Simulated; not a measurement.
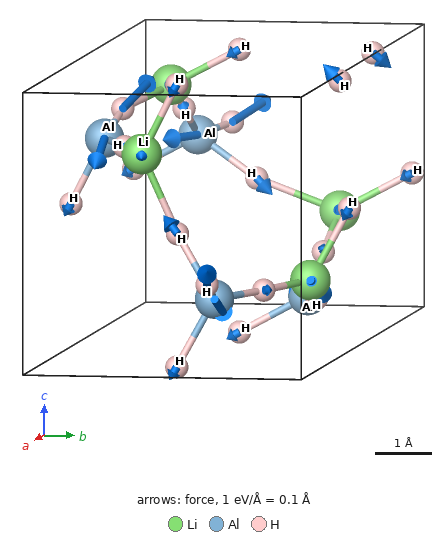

Starting geometry of a crystal of LiAlH$_{4}$ (a generated structure, set up in Aea2) (coarse preliminary run) with the computed forces as blue arrows. A ball-and-stick model of the cell of the calculation, seen slightly off an axis.

Theory: DFT PBE, scalar-relativistic, plane waves, PAW. Settings: plane-wave cutoff 420 eV; k-point mesh 2 × 4 × 4; occupations gaussian; smearing width 0.1 eV; no spin polarisation; cell and atoms relaxed; force threshold 0.04 eV/Å; at most 70 steps.

What follows when this structure is relaxed?

Answer. It isn't relaxed: the largest force vector, on H atoms, is 14.25 eV/Å. The final displacements have little in common with the starting forces (cosine between the two patterns 0.15). The largest moves relative to the cell, 1.29 Å, are those of H atoms. By element the largest moves are H 1.29 Å, Al 0.73 Å, Li 0.50 Å. The drawn cell changes as follows: a 10.453 → 11.319 Å (+8.3 %), b = c 5.124 → 5.484 Å (+7.0 %), α 89.3° → 83.3°; the volume changes by +23.2 %. Some distances before and after: Al–H 1.164 → 1.628 Å, H–Li 1.385 → 1.827 Å, H–Li 1.479 → 1.797 Å, Al–H 1.377 → 1.630 Å. Among the angles between lasting bonds that change: Li–H–Al 178.0° → 128.0°, Li–H–Al 162.5° → 127.8°, H–Al–H 142.0° → 111.0°. The space group stays Aea2 (No. 41). After 11 accepted moves (12 points after the start) the energy has fallen by 836 meV per atom. The largest force component goes from 13 to 0.015 eV/Å. The pressure goes from 32.72 to 0.20 GPa. At 1 point the geometry stayed and the basis and grid were re-selected for the new cell (energy shift of 4.0 meV per atom at most each time).

Run time: the PBE cell relaxation behind this (24 atoms in its input) needed 3.8 min (wall time) on one thread of Arm Neoverse V1, with a peak memory of 0.53 GiB. Launch command: `dft run input.yaml --threads 1 --pin off --max-ram 2560MiB --backend cpu --events-out ev --progress --plain --runs-dir out`. The host was shared with other jobs. The program was a development build.
